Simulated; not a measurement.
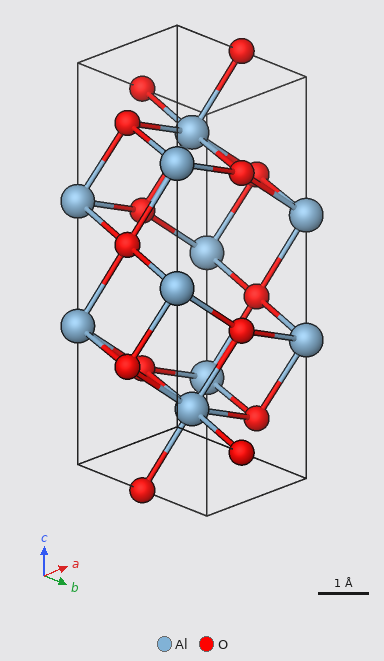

Lattice vibrations of a crystal of Al₂O₃ (a generated structure), at the zone centre. A ball-and-stick model of the conventional cell (2 times the calculation's cell), seen from a free direction. Lengths and directions refer to the drawn axes.

Computed with DFT PBE, scalar-relativistic, plane waves, PAW. (plane-wave cutoff 420 eV; k-point mesh 10 × 10 × 10; occupations fixed; no spin polarisation)

Frequencies are those without the non-analytic (LO–TO) term.

> Give the spectrum at this point.

The calculation's cell holds 5 atoms, so there are 12 optical modes, in 12 levels. The optical modes span 2B₂g + 2B₃u + 2B₃g + 2B₂u + 2B₁u + 2A_g. No level is unstable.

```json
{"level": "1", "symmetry": "B₂g", "frequency (cm⁻¹)": "302", "activity": "Raman-active"}
{"level": "2", "symmetry": "B₃u", "frequency (cm⁻¹)": "360", "activity": "infrared-active"}
{"level": "3", "symmetry": "B₃g", "frequency (cm⁻¹)": "386", "activity": "Raman-active"}
{"level": "4", "symmetry": "B₂u", "frequency (cm⁻¹)": "388", "activity": "infrared-active"}
{"level": "5", "symmetry": "B₃u", "frequency (cm⁻¹)": "444", "activity": "infrared-active"}
{"level": "6", "symmetry": "B₁u", "frequency (cm⁻¹)": "466", "activity": "infrared-active"}
{"level": "7", "symmetry": "A_g", "frequency (cm⁻¹)": "515", "activity": "Raman-active"}
{"level": "8", "symmetry": "B₂g", "frequency (cm⁻¹)": "523", "activity": "Raman-active"}
{"level": "9", "symmetry": "B₂u", "frequency (cm⁻¹)": "538", "activity": "infrared-active"}
{"level": "10", "symmetry": "A_g", "frequency (cm⁻¹)": "587", "activity": "Raman-active"}
{"level": "11", "symmetry": "B₁u", "frequency (cm⁻¹)": "639", "activity": "infrared-active"}
{"level": "12", "symmetry": "B₃g", "frequency (cm⁻¹)": "775", "activity": "Raman-active"}
```

The displacement patterns, 6 of the levels:

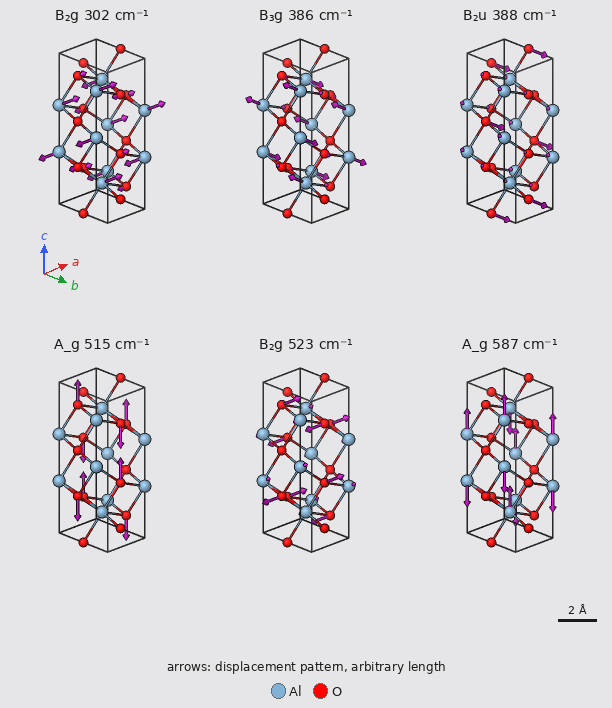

Cost: the PBE phonon run behind this took 9.4 min of wall time on one thread of Arm Neoverse V2, with a peak memory of 1.6 GiB. The command was `dft run input.yaml --threads 1 --pin off --max-ram 3072MiB --backend cpu --events-out ev --progress --plain --runs-dir out`. The host was shared, and the program was a development build.
